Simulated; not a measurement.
## Single-point calculation of CHF₃

The run: single-point calculation of CHF₃ (molecule in a box, 5 atoms in the cell). Method and program: DFT PBE+D3(BJ), scalar-relativistic, plane waves, PAW, no spin polarisation.

The structure derives from an entry of the Crystallography Open Database. It belongs to a series of runs on one base structure; here: the molecular layer at its places in the relaxed adsorbed structure. Figures and captions count atoms from 1; the log counts them from 0 in places.

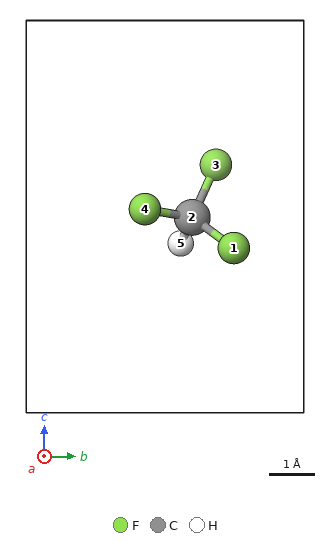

The structure as given in the input (ball-and-stick view of the cell of the calculation, with the vacuum cut short, along the a axis; atoms are numbered from 1 in the order of the input). An atom can appear more than once, as a periodic image. Near neighbours in the periodic cell (some may lie outside the picture): F has 1 C at 1.34 to 1.38 Å; C has 3 F at 1.34 to 1.38 Å and 1 H at 1.10 Å; H has 1 C at 1.10 Å.

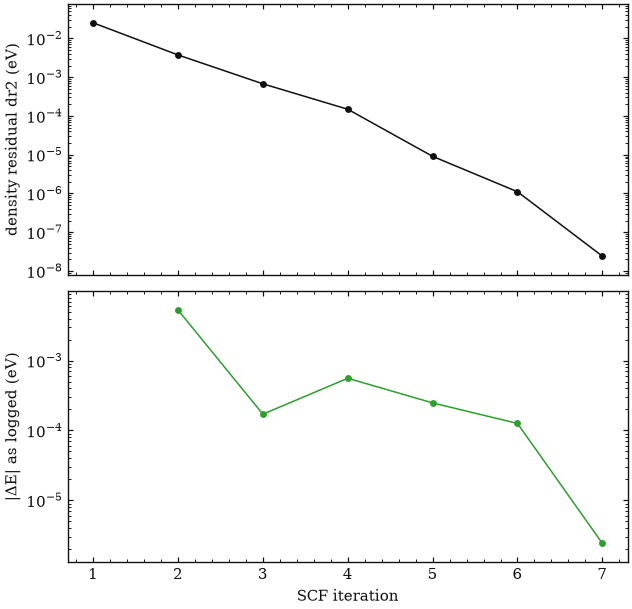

Convergence of the self-consistent field: density residual dr2 and size of the energy change against the SCF iteration. The residual falls at every step.

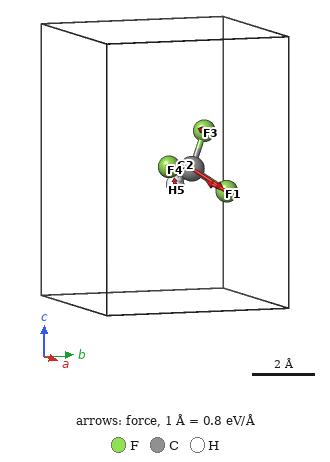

Forces on the atoms as red arrows (ball-and-stick view of the cell of the calculation, with the vacuum cut short, seen slightly off an axis; atoms are numbered from 1 in the order of the input). The largest act on C2 (1.04 eV/Å); F1 (0.62 eV/Å). The geometry is not a stationary point of this energy.

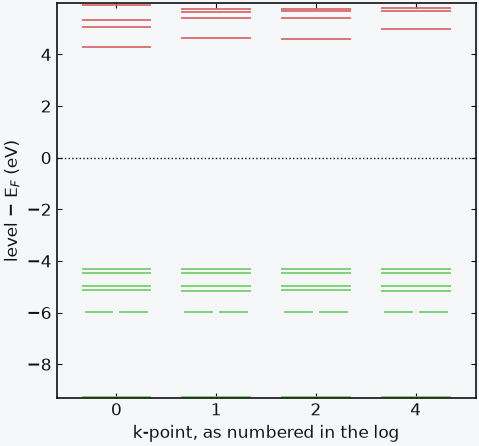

Kohn–Sham levels near the Fermi level (dotted) at the few k-points that the log prints; levels within 0.02 eV of each other stand side by side. Among these points the highest filled and lowest empty levels are 8.60 eV apart, which is the gap on the mesh.

These pictures come from the run below.

## Input
```yaml
crystal:
  lattice:
    - [6.2855222138, 0.0, 0.0]
    - [0.0, 6.2855222138, 0.0]
    - [0.0, 0.0, 24.2763353806]
  atoms:
    - { symbol: F, position: [0.7548473241, 0.748077613, 0.6135195794] }
    - { symbol: C, position: [0.637889784, 0.5982892196, 0.6421309043] }
    - { symbol: F, position: [0.5895310043, 0.683552659, 0.6911607701] }
    - { symbol: F, position: [0.7637209, 0.4276326598, 0.6498006355] }
    - { symbol: H, position: [0.4962143064, 0.5566569161, 0.6178159486] }
basis:
  ecutwfc: 420
kpoints:
  mp_grid: { grid: [3, 3, 1] }
hamiltonian:
  xc: pbe
  dispersion: d3bj
scf:
  occupations: { method: gaussian, width: 0.1 }
output:
  forces: true
  eigenvalues: true
  write_density: true
  volumetric_format: npy
efield:
  axis: 3
  dipole_correction: true
  ramp_width: 0.04
```

Launch command:
```bash
dft run input.yaml --threads 4 --pin off --max-ram 10240MiB --backend cpu --events-out ev --progress --plain --runs-dir out
```

## Log
```
Engine: dft, aarch64-unknown-linux-gnu
Pseudopotentials: kind: paw
Pseudopotential: F, paw, valence charge 7, recommended cutoff 420 eV (normal), F.paw
Pseudopotential: C, paw, valence charge 4, recommended cutoff 420 eV (normal), C.paw
Pseudopotential: H, paw, valence charge 1, recommended cutoff 420 eV (normal), H.paw
Functional definition: PBE
  parameter kappa = 0.804
  parameter beta = 0.06672455060314922
  exchange = pbe_x(kappa = kappa, mu = beta*pi^2/3)
  correlation = pbe_c(beta = beta)
Crystal: 5 atoms, lattice volume = 959.104 Å³
Basis set: ecut = 420 eV, 18837 PW (Γ), exchange–correlation on 90×90×360 points (8 copies of the dense FFT grid, shifted against one another)
Bands: 18, of which v1, the nominal top of the filled ones, is band 13 counted from 1 (12 counted from 0)
Symmetry: 1 space group operations
Space group: P1 (ITA 1), of the structure as read, at distance tolerance 9.9e-5 Å
k-points: 5 of 9 (time reversal used)
Non-local potential: F, projectors of the file, l = 0: 2, l = 1: 2, l = 2: 1
Non-local potential: C, projectors of the file, l = 0: 2, l = 1: 2, l = 2: 1
Non-local potential: H, projectors of the file, l = 0: 2, l = 1: 1
PAW form: soft (Blöchl's): semilocal exchange-correlation on the pseudo side does not see the compensation charge
PAW one-centre angular grid: F, 110 points (default); XC on 64 Gauss nodes
PAW one-centre angular grid: C, 110 points (default); XC on 64 Gauss nodes
PAW one-centre angular grid: H, 110 points (default); XC on 64 Gauss nodes
Initial density: superposition of atomic densities (neutral atoms: chi_scale 0, normalization atom), corrected by the library's trained network
Initial wavefunctions: pseudopotential atomic-orbital guess
Functional: x = pbe(κ = 0.804, μ = 0.2195149727645171), c = pbe(β = 0.06672455060314922)
SCF iter   1: F=—  HF=-2690.833196 eV  |F-HF|=—  |Δ(HF+E_count)|=         —  Δρ=1.57e-3  dr2=2.53e-2  ethr=1.77e-3  p=-0.075 e·Å  D=-1.41e-2 V/Å  ΔV_dip=0.34 eV  dr2_dipole=2.92e-4  V_vac-E_F(+/−)=5.69/5.35 eV  ⟨swp⟩=7.2  Hψ=574  notcnv=0
efield: sawtooth ramp at fractional position 0.1323 (placed from the atoms, in the widest stretch of the axis that holds none; the zero of the levels goes with the place), width 0.0400; the density the first Hamiltonian is built on has a dipole p = -0.075 e·Å; the dipole correction subtracts the counter field D = -1.41e-2 V/Å, which shifts the + side's vacuum level by +0.34 eV against the − side's; the planar-averaged density in the ramp window peaks in size at 1.2e-6 e/Å³
preconditioner: auto → Resta (q_TF=auto, 1.495 Å⁻¹)  ε∞=1.2  [insulator: Δε(μ)=8.677 eV  Ē_g=12.886 eV  σ=0.100 eV  W_gap=1.00  n_scr=58 (ndim 8)  ℏωp=5.4 eV  f_vac=0.893  D(μ)=0.00/eV (n_scr^D=0)  ε∞_Penn≈1.2  vacuum switching on, ρ_ref=1.2e-2 e/Å³]
SCF iter   2: F=—  HF=-2690.827899 eV  |F-HF|=—  |Δ(HF+E_count)|=   5.30e-3  Δρ=8.63e-4  dr2=3.75e-3  ethr=9.75e-5  p=-0.101 e·Å  D=-1.91e-2 V/Å  ΔV_dip=0.46 eV  dr2_dipole=4.59e-5  V_vac-E_F(+/−)=5.63/5.17 eV  ⟨swp⟩=2.0  Hψ=195  notcnv=0  defer=2
SCF iter   3: F=—  HF=-2690.828070 eV  |F-HF|=—  |Δ(HF+E_count)|=   1.71e-4  Δρ=2.80e-4  dr2=6.75e-4  ethr=1.44e-5  p=-0.111 e·Å  D=-2.09e-2 V/Å  ΔV_dip=0.51 eV  dr2_dipole=8.54e-6  V_vac-E_F(+/−)=5.64/5.13 eV  ⟨swp⟩=2.0  Hψ=135  notcnv=0  defer=2
SCF iter   4: F=—  HF=-2690.828629 eV  |F-HF|=—  |Δ(HF+E_count)|=   5.59e-4  Δρ=1.11e-4  dr2=1.49e-4  ethr=2.60e-6  p=-0.115 e·Å  D=-2.18e-2 V/Å  ΔV_dip=0.53 eV  dr2_dipole=2.95e-6  V_vac-E_F(+/−)=5.63/5.10 eV  ⟨swp⟩=3.0  Hψ=170  notcnv=0  defer=2
SCF iter   5: F=—  HF=-2690.828877 eV  |F-HF|=—  |Δ(HF+E_count)|=   2.48e-4  Δρ=2.87e-5  dr2=9.08e-6  ethr=5.73e-7  p=-0.119 e·Å  D=-2.24e-2 V/Å  ΔV_dip=0.54 eV  dr2_dipole=1.03e-7  V_vac-E_F(+/−)=5.62/5.08 eV  ⟨swp⟩=2.0  Hψ=144  notcnv=0  defer=2
SCF iter   6: F=—  HF=-2690.829003 eV  |F-HF|=—  |Δ(HF+E_count)|=   1.26e-4  Δρ=1.34e-5  dr2=1.11e-6  ethr=3.49e-8  p=-0.120 e·Å  D=-2.26e-2 V/Å  ΔV_dip=0.55 eV  dr2_dipole=1.13e-8  V_vac-E_F(+/−)=5.62/5.07 eV  ⟨swp⟩=2.0  Hψ=140  notcnv=0  defer=5
SCF iter   7: F=-2690.829005 eV  HF=-2690.829005 eV  |F-HF|=6.92e-8  |Δ(HF+E_count)|=   2.42e-6  Δρ=2.50e-6  dr2=2.42e-8  ethr=3.85e-10  p=-0.120 e·Å  D=-2.26e-2 V/Å  ΔV_dip=0.55 eV  dr2_dipole=3.60e-11  V_vac-E_F(+/−)=5.62/5.07 eV  ⟨swp⟩=14.8  Hψ=665  notcnv=0
SCF 1 converged in 7 iterations: F = -2690.829005 eV  dr2 = 2.42e-8
  greatest PAW one-centre occupation: 0.933 electrons in one spin orbital (limit 2), on the F atom at site 2 (counted from 0), in its partial waves of l = 0
SCF converged after 7 iterations
Free energy (F): -2690.829005 eV
Harris-Foulkes:  -2690.829005 eV  (|F-HF|=6.92e-8)
Internal energy: -2690.829005 eV  (E = F + TS)
E sigma→0 (E₀):  -2690.829005 eV
Fermi energy:    -4.924427 eV
Dipole field:    D = -0.022623 V/Å  (p = -0.119909 e·Å, saw-weighted, corrected)
Work function:   Φ+ = 5.6172 eV   Φ− = 5.0680 eV
Levels:          The Fermi level and band energies are counted from a zero that moves with the ramp; work functions are not
--- Per-component energies (eV) ---
  E_band       = -429.267349
  E_kinetic    = 718.180930
  E_local      = -8893.067459  (includes V_loc(G=0)·N_el)
  E_nonlocal   = 247.530410
  E_hartree    = 4038.114656
  E_xc         = -292.949796
  E_vxc        = -373.422855  (∫ρ·V_xc dr)
  E_paw        = -700.617698  (= ΣΔE_a)
  E_vpaw       = -204.674732  (= ΣTr[D̂ρ^β])
  E_aug_tail   = 0.004764  (compensation charges beyond the density's cutoff)
  E_efield     = 0.001356  (sawtooth field / dipole correction)
  E_vefield    = -0.048439  (∫n·V_field dr)
  E_ewald      = 2192.023415
  E_disp       = -0.049583  (pairwise vdW)
  E_smearing   = -0.000000  (= −TS)
  E_closure    = 0.000000  (closes the sum)
  Σ components = -2690.829005   (vs F -2690.829005, Δ=0.00e0)
--- Forces (eV/Å), atoms counted from 1 ---
  atom   1  F     -0.36195271    -0.44647581     0.22811424
  atom   2  C      0.65037990     0.65141897    -0.49355476
  atom   3  F     -0.16935892    -0.12186726     0.05072569
  atom   4  F     -0.07454911    -0.07248819     0.04502830
  atom   5  H     -0.04452967    -0.01058453     0.16969010
  max |Σ_I F_I| component: 1.05e-5 eV/Å
--- Band table (eV; the first three rows and the last of 5) ---
  k-point 0: bands = ["-32.7184", "-30.6728", "-30.2569", "-17.5662", "-14.5158", "-14.3336", "-14.1754", "-10.9078", "-10.9051", "-10.0629", "-9.8928", "-9.3947", "-9.2321", "-0.6280", "0.1526", "0.4102", "0.9966", "1.0997"]
  k-point 1: bands = ["-32.7182", "-30.6729", "-30.2571", "-17.5641", "-14.5150", "-14.3318", "-14.1774", "-10.9080", "-10.9025", "-10.0713", "-9.8967", "-9.3950", "-9.2317", "-0.2749", "0.5049", "0.7310", "0.8215", "1.3757"]
  k-point 2: bands = ["-32.7184", "-30.6728", "-30.2569", "-17.5670", "-14.5168", "-14.3336", "-14.1757", "-10.9067", "-10.9047", "-10.0625", "-9.8931", "-9.3947", "-9.2230", "-0.3224", "0.4932", "0.7671", "0.8528", "1.3737"]
  k-point 4: bands = ["-32.7182", "-30.6729", "-30.2571", "-17.5649", "-14.5161", "-14.3318", "-14.1777", "-10.9075", "-10.9015", "-10.0708", "-9.8970", "-9.3949", "-9.2230", "0.0444", "0.7660", "0.8771", "1.2193", "1.4883"]
```

## Key numbers

| quantity | value |
| --- | --- |
| outcome | converged |
| electrons treated | 26 |
| free energy | −2690.8290 eV |
| Fermi energy | −4.924 eV |
| gap on the k-point mesh | 8.59 eV |
| largest force (length of the vector) | 1.044 eV/Å |
| hardware | 4 threads of Arm Neoverse V1, 24 GiB of memory available, shared host |
| wall time | 3.4 s (CPU time 13 s) |
| peak memory | 0.98 GiB |
